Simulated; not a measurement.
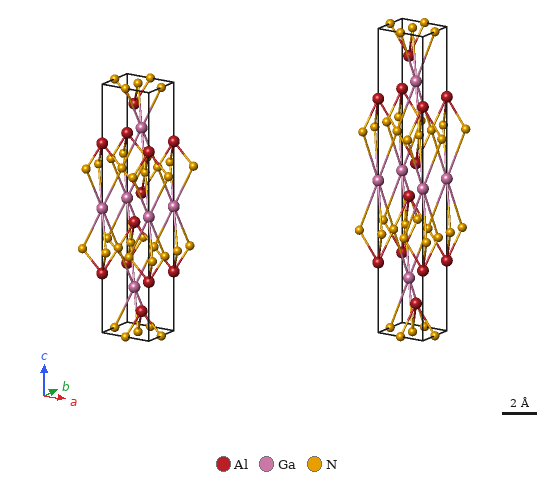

Two geometries of crystalline Al₂GaN₃ (a generated structure, set up in R-3m) (coarse preliminary run), drawn at one scale. One is the start of a relaxation, the other its converged end. The picture is a ball-and-stick view of the conventional cell (3 times the calculation's cell), seen slightly off an axis. Lengths and directions refer to the drawn axes.

Method: DFT PBE, scalar-relativistic, plane waves, PAW. (plane-wave cutoff 420 eV; k-point mesh 6 × 6 × 6; occupations gaussian; smearing width 0.1 eV; no spin polarisation; cell and atoms relaxed; force threshold 0.04 eV/Å; at most 70 steps)

Q: Which geometry has the lower energy?

A: The left one is the relaxed one. The largest moves relative to the cell, 0.11 Å, are those of Al atoms. Ga and N stay in place. The volume changes by −11.2 %, with a = b 4.146 → 4.324 Å (+4.3 %), c 18.320 → 14.968 Å (−18.3 %). Some distances before and after: Ga–N 3.280 → 2.789 Å, Al–N 2.230 → 1.893 Å. Bond angles that change, for instance: N–Al–N 55.4° → 69.7°. The space group stays R-3m (No. 166). Over 6 accepted moves (7 points after the start) the energy falls by 2.816 eV per cell of the calculation. Largest force component: 3.5 eV/Å at the start, 0.0098 eV/Å at the end. Pressure: −12.00 GPa at the start and 0.04 GPa at the end. The SCF was repeated once at an unchanged geometry on a basis and grid sized afresh for the cell, which shifted the energy by 1.9 meV per cell of the calculation at most. The run took 40 s on 1 thread of Arm Neoverse V2 (shared host), peak memory 0.38 GiB.
